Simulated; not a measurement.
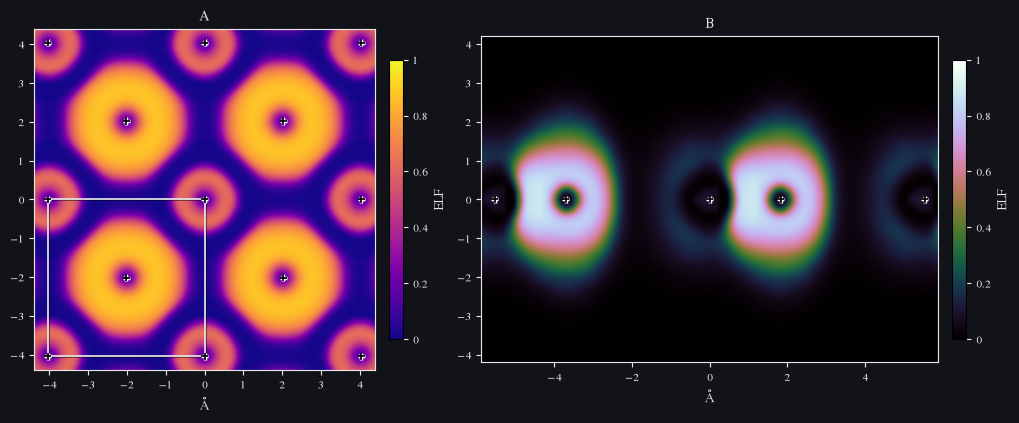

The electron localisation function of 2 systems, each on a plane through atoms (crosses mark nuclei in the plane).

The calculation used DFT, PBE, plane waves, PAW.

System 1: NaCl, the (001) plane of the conventional cell. Space group I4/mmm; started from the rocksalt prototype, which need not be the ambient phase; changed on purpose from its base cell (epitaxial xy strain +2.0%).

```
Na Cl
1.0
     2.85875   -2.85875    0.00000
     2.85875    2.85875    0.00000
     0.00000    0.00000    5.56621
Na Cl
2 2
Cartesian
  0.0000 0.0000 0.0000
  2.8588 0.0000 2.7831
  2.8588 0.0000 0.0000
  0.0000 0.0000 2.7831
```

System 2: AlN (slab), the (110) plane of the calculation cell, a cut from vacuum to vacuum. Started from the honeycomb monolayer prototype, which need not be the ambient phase; changed on purpose from its base cell (uniaxial x strain +4.0%).

```cif
data_structure
_symmetry_space_group_name_H-M 'P 1'
_symmetry_Int_Tables_number 1
_cell_length_a 3.2284
_cell_length_b 3.1357
_cell_length_c 24.6000
_cell_angle_alpha 90.000
_cell_angle_beta 90.000
_cell_angle_gamma 120.982
_cell_volume 213.51
loop_
_atom_site_label
_atom_site_type_symbol
_atom_site_fract_x
_atom_site_fract_y
_atom_site_fract_z
_atom_site_occupancy
Al1 Al 0.33079 0.66158 0.33333 1
N1 N 0.66921 0.33842 0.33333 1
```

**Which map belongs to which system?**

Panel A is system 1, NaCl: the plane holds Na and Cl. Na–Cl (2.86 Å): the ELF peaks at about 0.90 in the valence shell of Cl, 0.8 Å from its nucleus, and is about 0.40 at the midpoint: an ionic contact with no shared pair. Panel B is system 2, AlN: the plane holds Al and N. Al–N (1.83 Å): the ELF peaks at about 0.90 in the valence shell of N, 0.7 Å from its nucleus, and is about 0.85 at the midpoint.

Of two timed runs behind this (PBE single point; inputs of 2 atoms), the shorter needed 1.3 s of wall time and the longer 4.2 s, on 2 threads of AMD EPYC 7R13 (Zen 3). Launch command: `dft run input.yaml --threads 2 --pin off --max-ram 29491MiB --backend cpu --events-out ev --progress --plain --runs-dir out`. The hosts were shared, and the program was a development build.
